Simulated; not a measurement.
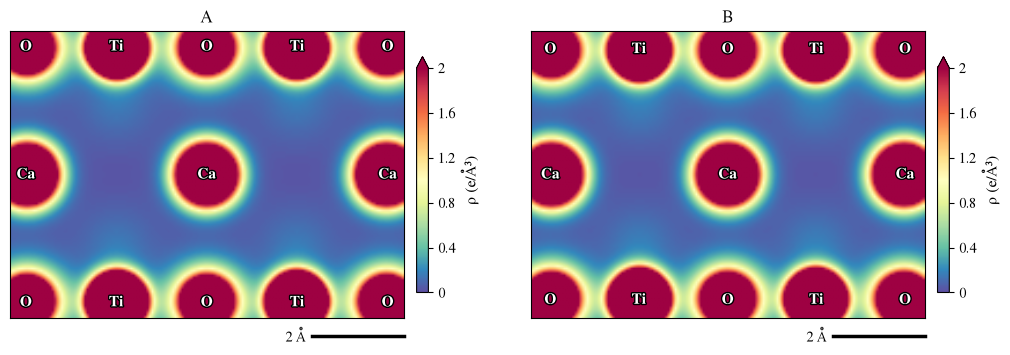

CaTiO3. The valence pseudo-density of two cells that differ in size, on the (11̄0) plane of each (indices in the axes of the calculation cell), at one length scale and on one colour scale; one has 11.8 and the other 12.5 Å³ an atom.

Space group Pm-3m; started from the cubic perovskite prototype, which need not be the ambient phase; computed without spin polarisation.

Theory: DFT, HSE06, plane waves, PAW.

The larger cell:

```yaml
crystal:
  lattice:
    - [3.96758, 0.00000, 0.00000]
    - [0.00000, 3.96758, 0.00000]
    - [0.00000, 0.00000, 3.96758]
  atoms:
    - { symbol: Ca, position: [0.00000, 0.00000, 0.00000] }
    - { symbol: Ti, position: [0.50000, 0.50000, 0.50000] }
    - { symbol: O, position: [0.50000, 0.50000, 0.00000] }
    - { symbol: O, position: [0.50000, 0.00000, 0.50000] }
    - { symbol: O, position: [0.00000, 0.50000, 0.50000] }
```

The smaller cell: a = 3.891 Å, b = 3.891 Å, c = 3.891 Å, α = 90.00°, β = 90.00°, γ = 90.00°.

**Which panel shows the smaller cell, and what does the compression change?**

Panel B is the smaller cell, by 6 % in volume. From the larger cell to the smaller, Ca–O goes from 2.81 to 2.75 Å, and the density at its midpoint from 0.1 to 0.11 e/Å³; Ti–O goes from 1.98 to 1.95 Å, and the density at its midpoint from 0.66 to 0.73 e/Å³; the pressure goes from −16 to −7 GPa; the Kohn–Sham gap goes from 3.2 eV to 3.3 eV.

Of two timed runs behind this (HSE06 single point; inputs of 5 atoms), the shorter needed 17 s of wall time and the longer 23 s, on one NVIDIA H100 GPU, with 2 threads of AMD EPYC 7R13 (Zen 3). The hosts were shared, so the times are rough. The program was a development build.
